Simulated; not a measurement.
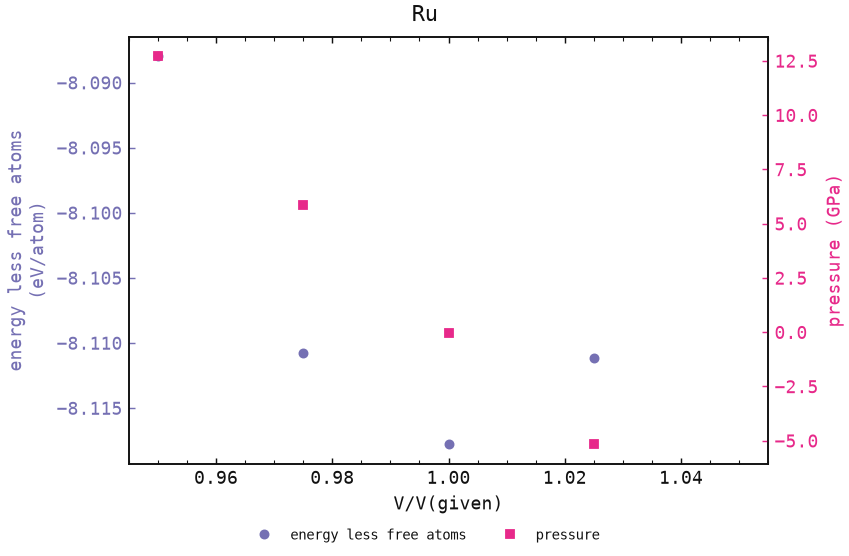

Plotted: energy less free atoms and pressure against V/V(given) for Ru, space group Pm-3m (No. 221).

The given structure:
```xyz
1
Lattice="2.5115 0.0000 0.0000 0.0000 2.5115 0.0000 0.0000 0.0000 2.5115" Properties=species:S:1:pos:R:3 pbc="T T T"
Ru    0.0000    0.0000    0.0000
```

How it was computed, with an electronic-structure code: periodic Kohn-Sham DFT of a crystal at fixed atoms, scaled to the stated factor times the given cell; pressure positive in compression, energy less spherical unpolarised free atoms. Level: PBE.

method all-electron LAPW; relativity scalar; k mesh 13×13×13; occupations Fermi–Dirac; smearing width 0.08 eV; basis error target 0.25 (meV/atom); nucleus Gaussian.

V(given) is 15.84 Å³/atom.

The point at V/V(given) 1.050 is left out of the plot. What does the calculation give there?

```
V/V(given)  energy less free atoms (eV/atom)  pressure (GPa)
     1.050                           -8.0928            -9.6
```

Cost: 5 timed runs behind this took 10 to 16 s of wall time each (median 11 s), on one thread of Arm Neoverse V1. Launch command: `dft run input.yaml --threads 1 --pin off --max-ram 2048MiB --backend cpu --events-out ev --progress --plain --runs-dir out`. The hosts were shared with other jobs. The program was a development build.
